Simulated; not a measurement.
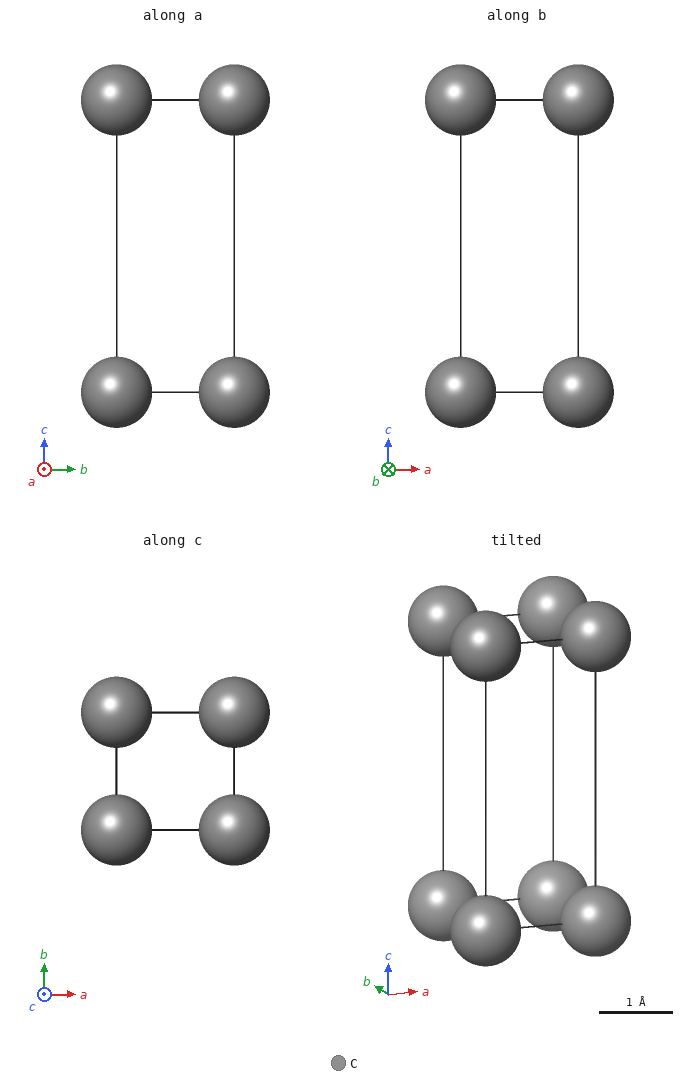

An orthographic spheres-only view of the structure, along the a axis, along the b axis, along the c axis and slightly off an axis. Lines trace the edges of the conventional unit cell.

Lattice parameters: a = 1.625 Å, b = 1.625 Å, c = 4.034 Å, α = 90.00°, β = 90.00°, γ = 90.00°. Put a along x and b in the xy plane.

Record the structure as a POSCAR file.

Answer.
```
C
1.0
     1.625    0.000    0.000
     0.000    1.625    0.000
     0.000    0.000    4.034
C
1
Direct
  0.0000 0.0000 0.0000
```

Starting structure: a random cell made by a generator, so it need not be a real form of the element. Atoms and cell were optimised with the program, DFT PBE, scalar-relativistic, plane waves, PAW.

Run time: the PBE cell relaxation behind this needed 1.7 min on one thread of Intel Xeon at 2.5 GHz (Skylake/Cascade Lake), with a peak memory of 0.46 GiB. The host was shared, and the program was a development build.
